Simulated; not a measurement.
# NbAs: what the fields show

```
Nb As
1.0
     5.85205    0.00000    0.00000
     0.00000    0.00000   -5.85205
     0.00000    5.85205    0.00000
Nb As
4 4
Direct
  0.50000 0.50000 0.00000
  0.00000 0.50000 0.50000
  0.00000 0.00000 0.00000
  0.50000 0.00000 0.50000
  0.25000 0.75000 0.25000
  0.75000 0.75000 0.75000
  0.75000 0.25000 0.25000
  0.25000 0.25000 0.75000
```

Space group F-43m; started from the zinc blende prototype, which need not be the ambient phase; spin-polarised.

Theory: DFT r2SCAN, scalar-relativistic, plane waves, PAW.

In a PAW calculation such maps are meaningful between the atoms, not at the nuclei.

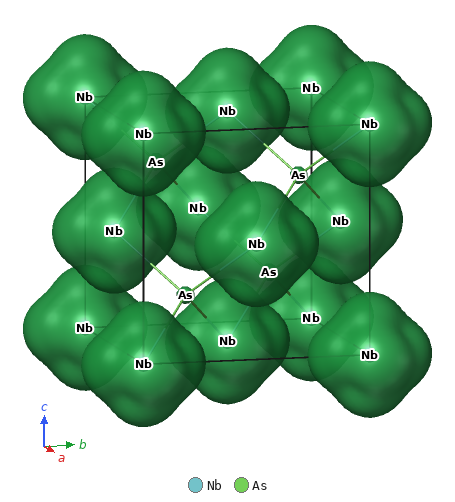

Figure 1. Isosurface of the magnetisation density (up minus down) at +0.03 e/Å³ (green), seen slightly off an axis. Sticks mark near contacts.

**Describe the spin distribution.**

The largest spin moments sit on Nb: +1.0 μB (×4) in one cell of 8 atoms, with smaller moments on other sites: As (up to −0.06 μB): parallel main moments, as they must be, since the calculation's own cell holds one magnetic site. The cell of the calculation (2 atoms) carries 1.4 μB of net spin moment.

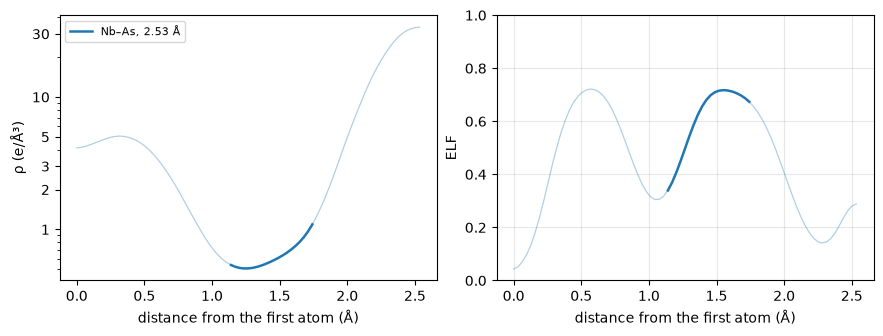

Figure 2. Valence charge density (pseudo) and ELF along straight lines between neighbouring atoms. Thin, pale parts lie inside the atomic spheres.

**What can be read from the curves?**

Nb–As (2.53 Å): ρ is about 0.51 e/Å³ halfway; the ELF is about 0.50 at the midpoint.

**Does the calculation make it a metal, or give it a gap?**

It is metallic or semimetallic at this level of theory: no gap opens.

A run of the r2SCAN single point behind this (2 atoms in its input) took 67 s of wall time on one thread of Arm Neoverse V2, with a peak memory of 0.6 GiB. Launch command: `dft run input.yaml --threads 1 --pin off --max-ram 2560MiB --backend cpu --events-out ev --progress --plain --runs-dir out`. The host was shared with other jobs. The program was a development build.
